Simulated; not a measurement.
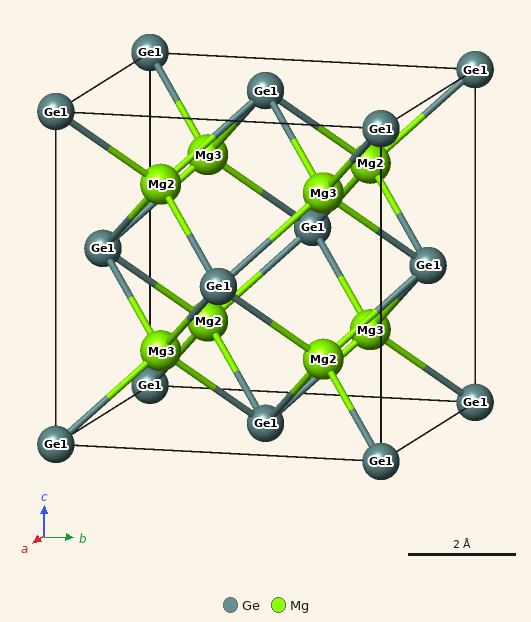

The structure (ball-and-stick view of the cell 4 times as large as that of the calculation, set on its symmetry axes, seen slightly off an axis; atoms are numbered from 1 in the order of the input). An atom can appear more than once, as a periodic image. Near neighbours in the periodic cell (some may lie outside the picture): Ge has 8 Mg at 2.76 Å; Mg has 4 Ge at 2.76 Å.

## Mg2Ge: single-point calculation (part 1 of 2)

The run: single-point calculation of Mg2Ge (Fm-3m, 3 atoms in the cell). Method and program: DFT, r2SCAN with spin-orbit coupling, plane waves, PAW.

The structure was built on a prototype by a generator. The geometry comes from this level: r2SCAN (a point of a series of strains). Figures and captions count atoms from 1; the log counts them from 0 in places.

Log
```
scf.n_extra_bands = 8 over 34 filled bands (N_el = 34.0): the run solves 42 bands
Engine: dft, x86_64-unknown-linux-gnu
Pseudopotentials: kind: paw_fr
Pseudopotential: Ge, paw_fr, valence charge 14, recommended cutoff 500 eV (meta_gga), Ge.paw#standard-fr
Pseudopotential: Mg, paw_fr, valence charge 10, recommended cutoff 500 eV (meta_gga), Mg.paw#standard-fr
Functional definition: r2SCAN
  parameter k0 = 0.174
  parameter k1 = 0.065
  parameter a1 = 4.9479
  exchange = r2scan_x(k0 = k0, k1 = k1, a1 = a1)
  correlation = r2scan_c
non-collinear run that drives no moment, with spin-orbit: no starting moment large enough to seed its density (crystal.atoms[].spin), no starting occupations that ask for one, no magnetisation constraint and no magnetic field, so the semilocal B_xc is pinned to zero
Crystal: 3 atoms, lattice volume = 64.503 Å³
Basis set: ecut = 500 eV, 1639 PW (Γ), exchange–correlation on 144×144×144 points (64 copies of the dense FFT grid, shifted against one another)
Bands: 42, of which v1, the nominal top of the filled ones, is band 34 counted from 1 (33 counted from 0)
Symmetry: 48 space group operations + 48 with time reversal
Magnetic group: BNS 225.117 (UNI 1619), of the structure as read, at distance tolerance 4.0e-5 Å
k-points: 29 of 512
Projection manifold: j_resolved (fully-relativistic pseudo-atomic orbitals)
Non-local potential: Ge, projectors of the file, l = 0: 2, l = 1: 4, l = 2: 6, l = 3: 2
Non-local potential: Mg, projectors of the file, l = 0: 3, l = 1: 4, l = 2: 2
PAW form: soft (Blöchl's): semilocal exchange-correlation on the pseudo side does not see the compensation charge
PAW frozen core: Ge, regenerated for the run's functional (the file was generated under x = pbe(κ = 0.804, μ = 0.2195149727645171), c = pbe(β = 0.06672455060314922))
PAW frozen core: Mg, regenerated for the run's functional (the file was generated under x = pbe(κ = 0.804, μ = 0.2195149727645171), c = pbe(β = 0.06672455060314922))
PAW one-centre angular grid: Ge, 590 points (default); XC on 269 of its mesh's 2687 points in the sphere
PAW one-centre angular grid: Mg, 302 points (default); XC on 397 of its mesh's 2593 points in the sphere
Initial density: superposition of atomic densities (chi_scale 0.1, normalization cell, long waves kept (reshape's long-wave potential 0.00 eV rms))
Initial wavefunctions: pseudopotential atomic-orbital guess
Functional: x = r2scan, c = r2scan; τ floored in thin density (d = 2e-4 eV/Å³)
iter 1 solved again at ethr=1.88e-3 eV; its pass at ethr=3.10e-3 eV (dr2=6.38e-1 eV) is discarded
SCF iter   1: F=—  HF=-8153.680666 eV  |F-HF|=—  |Δ(HF+E_count)|=         —  Δρ=3.56e-2  dr2=6.26e-1  dr2_τ=1.40e-3  dr2_m=0.00e0 (ungated)  ethr=1.88e-3  |M|=0.00e0 ∫|m|=0.00e0 μB  |m|>n=0.0e0 m-floor=0.0e0 τ_xc=0.0e0  β_m=0.30  ⟨swp⟩=1.1  Hψ=3758  notcnv=0
preconditioner: auto → none  [insulator: Δε(μ)=0.357 eV  Ē_g=8.114 eV  σ=0.020 eV  W_gap=1.00  n_scr=14 (ndim 8)  ℏωp=13.1 eV  f_vac=0.000  D(μ)=0.00/eV (n_scr^D=0)  ε∞_Penn≈3.6]
SCF iter   2: F=—  HF=-8153.777108 eV  |F-HF|=—  |Δ(HF+E_count)|=   9.64e-2  Δρ=2.32e-2  dr2=2.69e-1  dr2_τ=1.02e-3  dr2_m=0.00e0 (ungated)  ethr=1.84e-3  |M|=0.00e0 ∫|m|=0.00e0 μB  |m|>n=0.0e0 m-floor=0.0e0 τ_xc=0.0e0  β_m=0.56  ⟨swp⟩=2.1  Hψ=730  notcnv=0
SCF iter   3: F=—  HF=-8153.881304 eV  |F-HF|=—  |Δ(HF+E_count)|=   1.04e-1  Δρ=3.19e-3  dr2=4.63e-3  dr2_τ=3.23e-5  dr2_m=0.00e0 (ungated)  ethr=7.92e-4  |M|=0.00e0 ∫|m|=0.00e0 μB  |m|>n=0.0e0 m-floor=0.0e0 τ_xc=0.0e0  β_m=0.60  ⟨swp⟩=3.4  Hψ=1168  notcnv=0  defer=4
SCF iter   4: F=—  HF=-8153.885442 eV  |F-HF|=—  |Δ(HF+E_count)|=   4.14e-3  Δρ=8.65e-4  dr2=1.66e-4  dr2_τ=5.54e-7  dr2_m=0.00e0 (ungated)  ethr=1.36e-5  |M|=0.00e0 ∫|m|=0.00e0 μB  |m|>n=0.0e0 m-floor=0.0e0 τ_xc=0.0e0  β_m=0.66  ⟨swp⟩=2.1  Hψ=1018  notcnv=0  defer=50
SCF iter   5: F=—  HF=-8153.885533 eV  |F-HF|=—  |Δ(HF+E_count)|=   9.09e-5  Δρ=1.51e-4  dr2=1.26e-5  dr2_τ=6.52e-8  dr2_m=0.00e0 (ungated)  ethr=4.89e-7  |M|=0.00e0 ∫|m|=0.00e0 μB  |m|>n=0.0e0 m-floor=0.0e0 τ_xc=0.0e0  β_m=0.69  ⟨swp⟩=2.0  Hψ=845  notcnv=0  defer=50
SCF iter   6: F=—  HF=-8153.885642 eV  |F-HF|=—  |Δ(HF+E_count)|=   1.10e-4  Δρ=2.93e-5  dr2=1.41e-6  dr2_τ=1.93e-9  dr2_m=0.00e0 (ungated)  ethr=3.69e-8  |M|=0.00e0 ∫|m|=0.00e0 μB  |m|>n=0.0e0 m-floor=0.0e0 τ_xc=0.0e0  β_m=0.59  ⟨swp⟩=2.0  Hψ=845  notcnv=0  defer=50
SCF iter   7: F=-8153.885642 eV  HF=-8153.885642 eV  |F-HF|=3.74e-9  |Δ(HF+E_count)|=   3.92e-7  Δρ=8.75e-6  dr2=7.74e-8  dr2_τ=7.74e-11  dr2_m=0.00e0 (ungated)  ethr=2.94e-10  |M|=0.00e0 ∫|m|=0.00e0 μB  |m|>n=0.0e0 m-floor=0.0e0 τ_xc=0.0e0  ⟨swp⟩=9.9  Hψ=4126  notcnv=0
SCF 1 converged in 7 iterations: F = -8153.885642 eV  dr2 = 7.74e-8
  greatest PAW one-centre occupation: 1.000 electrons in one spin orbital (limit 2), on the Mg atom at site 2 (counted from 0), in its partial waves of l = 0
```

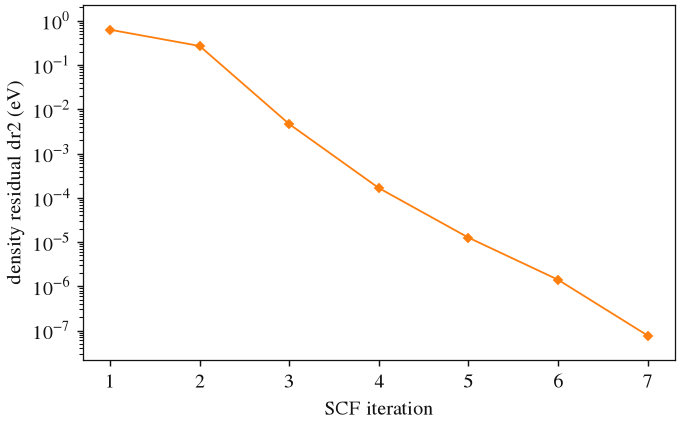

Convergence of the self-consistent field: density residual dr2 against the SCF iteration. The residual falls at every step.

```
NSCF: frozen V_eff on 7 k-points
SCF converged after 7 iterations
Magnetization: |M| = 0.0000 μB,  M = (+0.0000, +0.0000, +0.0000) μB
Absolute magnetization: 0.0000 μB (∫|m|)
  site 0: m = (+0.0000, +0.0000, +0.0000) μB, |m| = 0.0000 μB  (R = 1.14 Å)
  site 1: m = (+0.0000, +0.0000, +0.0000) μB, |m| = 0.0000 μB  (R = 1.14 Å)
  site 2: m = (+0.0000, +0.0000, +0.0000) μB, |m| = 0.0000 μB  (R = 1.14 Å)
Free energy (F): -8153.885642 eV
Harris-Foulkes:  -8153.885642 eV  (|F-HF|=3.74e-9)
Internal energy: -8153.885642 eV  (E = F + TS)
E sigma→0 (E₀):  -8153.885642 eV
Entropy (-TS):   -0.000000 eV (-0.000 meV/atom)
Fermi energy:    7.095619 eV
--- Per-component energies (eV) ---
  E_band       = -885.700061
  E_kinetic    = 262.569535
  E_local      = -5733.778456  (includes V_loc(G=0)·N_el)
  E_nonlocal   = 611.350502
  E_hartree    = 2262.736845
  E_xc         = -123.887631
  E_vxc        = -147.214921  (∫ρ·V_xc dr)
  E_paw        = -2624.028164  (= ΣΔE_a)
  E_vpaw       = -413.000721  (= ΣTr[D̂ρ^β])
  E_aug_tail   = 0.000013  (compensation charges beyond the density's cutoff)
  E_vtau       = 8.911784  (kinetic-family band-sum trace: ∫τ·v_τ [+ j·A + Jᵃ·Aᵃ] dr)
  E_ewald      = -2807.724060
  E_core_change = -1.124225  (= ΣΔE_core)
  E_smearing   = -0.000000  (= −TS)
  E_closure    = 0.000000  (closes the sum)
  Σ components = -8153.885642   (vs F -8153.885642, Δ=0.00e0)
--- Forces (eV/Å), atoms counted from 1 ---
  atom   1  Ge    -0.00000000    -0.00000000    -0.00000000
  atom   2  Mg    -0.00000000     0.00000000     0.00000000
  atom   3  Mg    -0.00000000     0.00000000     0.00000000
  max |Σ_I F_I| component: 6.48e-17 eV/Å
--- Stress (GPa, compression-positive) ---
        0.006819      -0.000000       0.000000
       -0.000000       0.006819      -0.000000
        0.000000       0.000000       0.006819
  P = ⅓ Tr σ = 0.0068 GPa (0.068 kbar)
--- Band table (eV; the first three rows and the last of 29) ---
  k-point 0: bands = ["-72.1399", "-72.1399", "-72.1369", "-72.1369", "-37.4403", "-37.4403", "-37.4257", "-37.4257", "-37.1511", "-37.1511", "-37.1511", "-37.1511", "-37.1361", "-37.1361", "-37.1361", "-37.1361", "-17.5774", "-17.5774", "-17.5774", "-17.5774", "-17.0006", "-17.0006", "-16.9880", "-16.9880", "-16.9880", "-16.9880", "-3.3223", "-3.3223", "6.7205", "6.7205", "6.9120", "6.9120", "6.9120", "6.9120", "8.5202", "8.5202", "10.0264", "10.0264", "10.0388", "10.0388", "10.0388", "10.0388"]
  k-point 1: bands = ["-72.1398", "-72.1398", "-72.1370", "-72.1370", "-37.4397", "-37.4397", "-37.4263", "-37.4263", "-37.1506", "-37.1506", "-37.1505", "-37.1505", "-37.1368", "-37.1368", "-37.1367", "-37.1367", "-17.5773", "-17.5773", "-17.5773", "-17.5773", "-17.0004", "-17.0004", "-16.9881", "-16.9881", "-16.9878", "-16.9878", "-3.1846", "-3.1846", "5.5543", "5.5543", "6.6308", "6.6308", "6.7491", "6.7491", "9.0335", "9.0335", "10.3159", "10.3159", "10.3294", "10.3294", "10.6200", "10.6200"]
  k-point 2: bands = ["-72.1395", "-72.1395", "-72.1373", "-72.1373", "-37.4382", "-37.4382", "-37.4280", "-37.4280", "-37.1491", "-37.1491", "-37.1489", "-37.1489", "-37.1385", "-37.1385", "-37.1384", "-37.1384", "-17.5773", "-17.5773", "-17.5769", "-17.5769", "-17.0001", "-17.0001", "-16.9882", "-16.9882", "-16.9874", "-16.9874", "-2.7997", "-2.7997", "3.8249", "3.8249", "6.3335", "6.3335", "6.4473", "6.4473", "8.7941", "8.7941", "10.4780", "10.4780", "10.4872", "10.4872", "12.2365", "12.2365"]
  k-point 28: bands = ["-72.1384", "-72.1384", "-72.1384", "-72.1384", "-37.4335", "-37.4335", "-37.4335", "-37.4335", "-37.1497", "-37.1497", "-37.1495", "-37.1495", "-37.1380", "-37.1380", "-37.1379", "-37.1379", "-17.5768", "-17.5768", "-17.5764", "-17.5764", "-16.9993", "-16.9993", "-16.9874", "-16.9874", "-16.9873", "-16.9873", "-1.4908", "-1.4908", "3.0807", "3.0807", "3.1359", "3.1359", "4.0845", "4.0845", "9.9660", "9.9660", "11.0979", "11.0979", "11.1379", "11.1379", "11.1602", "11.1602"]
```

File rho_z.tsv
```
# z_ang	rho[e/angstrom^3]	m_x[e/angstrom^3]	m_y[e/angstrom^3]	m_z[e/angstrom^3]	m_norm[e/angstrom^3]
# format = dft-planar-average/11
# lattice	0.000000000	3.183101237	3.183101237
# lattice	3.183101237	0.000000000	3.183101237
# lattice	3.183101237	3.183101237	0.000000000
# sites	3
# site	32	0.000000000	0.000000000	0.000000000
# site	12	1.591550619	1.591550619	1.591550619
# site	12	4.774651856	4.774651856	4.774651856
0.000000	1.149742e0	0.000000e0	0.000000e0	0.000000e0	0.000000e0
0.125044	1.050923e0	0.000000e0	0.000000e0	0.000000e0	0.000000e0
0.250088	8.206164e-1	0.000000e0	0.000000e0	0.000000e0	0.000000e0
0.375132	5.926638e-1	0.000000e0	0.000000e0	0.000000e0	0.000000e0
0.500176	4.634124e-1	0.000000e0	0.000000e0	0.000000e0	0.000000e0
0.625220	4.585939e-1	0.000000e0	0.000000e0	0.000000e0	0.000000e0
0.750264	5.545415e-1	0.000000e0	0.000000e0	0.000000e0	0.000000e0
0.875308	6.977340e-1	0.000000e0	0.000000e0	0.000000e0	0.000000e0
1.000352	8.191883e-1	0.000000e0	0.000000e0	0.000000e0	0.000000e0
1.125396	8.574601e-1	0.000000e0	0.000000e0	0.000000e0	0.000000e0
1.250440	7.861483e-1	0.000000e0	0.000000e0	0.000000e0	0.000000e0
1.375484	6.273588e-1	0.000000e0	0.000000e0	0.000000e0	0.000000e0
1.500528	4.372980e-1	0.000000e0	0.000000e0	0.000000e0	0.000000e0
1.625572	2.729769e-1	0.000000e0	0.000000e0	0.000000e0	0.000000e0
1.750616	1.642533e-1	0.000000e0	0.000000e0	0.000000e0	0.000000e0
1.875660	1.084958e-1	0.000000e0	0.000000e0	0.000000e0	0.000000e0
2.000704	8.577396e-2	0.000000e0	0.000000e0	0.000000e0	0.000000e0
```

Timing: the run behind this (3 atoms in its input) took 32 s (wall time) on one NVIDIA H100 GPU, with 2 threads of AMD EPYC 7R13 (Zen 3). The host was shared, so the time is rough. The program was a development build.
